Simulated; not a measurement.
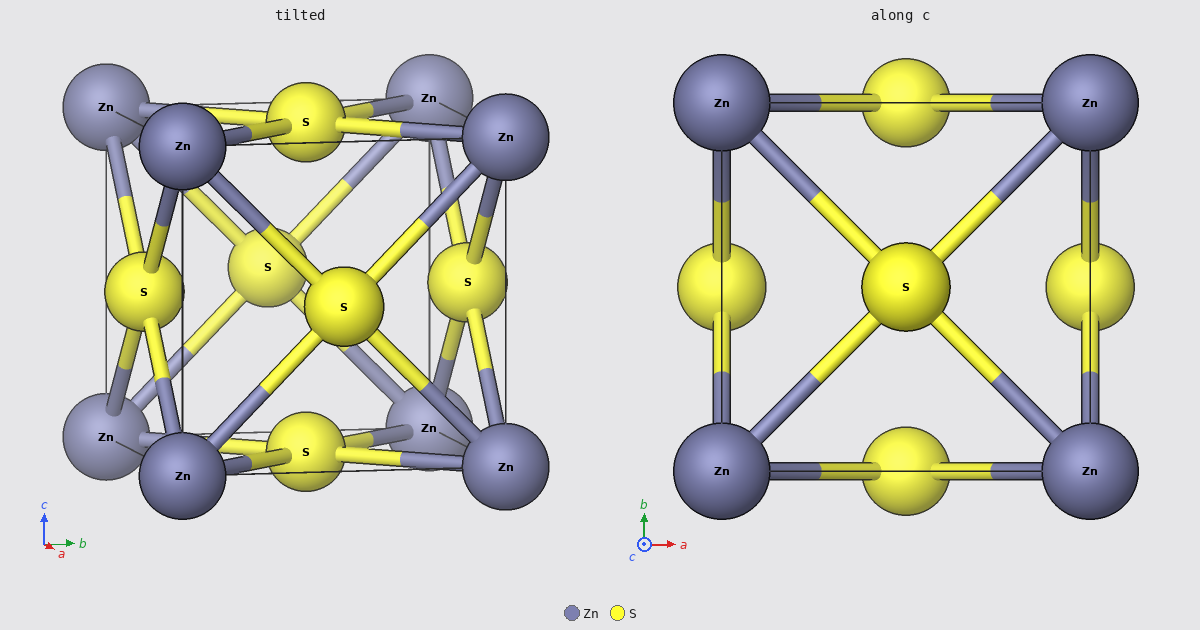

A ball-and-stick rendering, viewed slightly off an axis and along the c axis. The edges of the conventional unit cell are marked. Cell: a = 4.06 Å, b = 4.06 Å, c = 4.06 Å, α = 90.00°, β = 90.00°, γ = 90.00°.

It goes back to a structure type filled with these elements by a generator (whether the compound takes this form wasn't checked). Earlier steps of the study may have refined or changed the cell and positions. It was run through an electronic-structure code as a DFT input.

Q: What can be read from this drawing?

A: It has the composition ZnS$_{3}$. The lattice is primitive cubic and the space group Pm-3m (No. 221). Type of structure: Cu₃Au (L1₂) type. Content of the cell: 1 Zn, 3 S (Z = 1). Each Zn atom is coordinated by twelve S in a cuboctahedral arrangement at about 2.9 Å. The S atoms are each bonded to four Zn in a square planar arrangement at about 2.9 Å. The bonds build a three-dimensional framework.

Computational set-up: DFT PBE, scalar-relativistic, plane waves, PAW, a basis cut at 420 eV, k-points on a 12×12×12 grid, Gaussian smearing of 0.1 eV, no spin polarisation.

Q: Classify it as metallic or gapped, with the value.

A: No gap: in this calculation bands cross the Fermi level.

Q: How charged are the atoms, by the Bader scheme?

A: Zn +0.86 e; S -0.29 e.

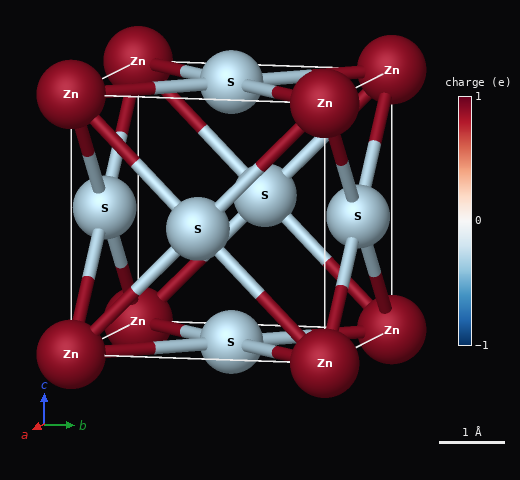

The atoms coloured by those charges. The run's cell of 4 atoms is drawn.

Q: Is the structure relaxed at this level of theory?

A: Yes. All forces vanish to within 0.01 eV/Å. The pressure is 0.0 GPa, close to zero.

Cost: the PBE single point behind this (4 atoms in its input) took 37 s on one thread of Intel Xeon at 2.7 GHz, with a peak memory of 0.43 GiB. The command was `dft run input.yaml --threads 1 --pin off --max-ram 2560MiB --backend cpu --events-out ev --progress --plain --runs-dir out`. The host was shared, so the time is rough. The program was a development build.
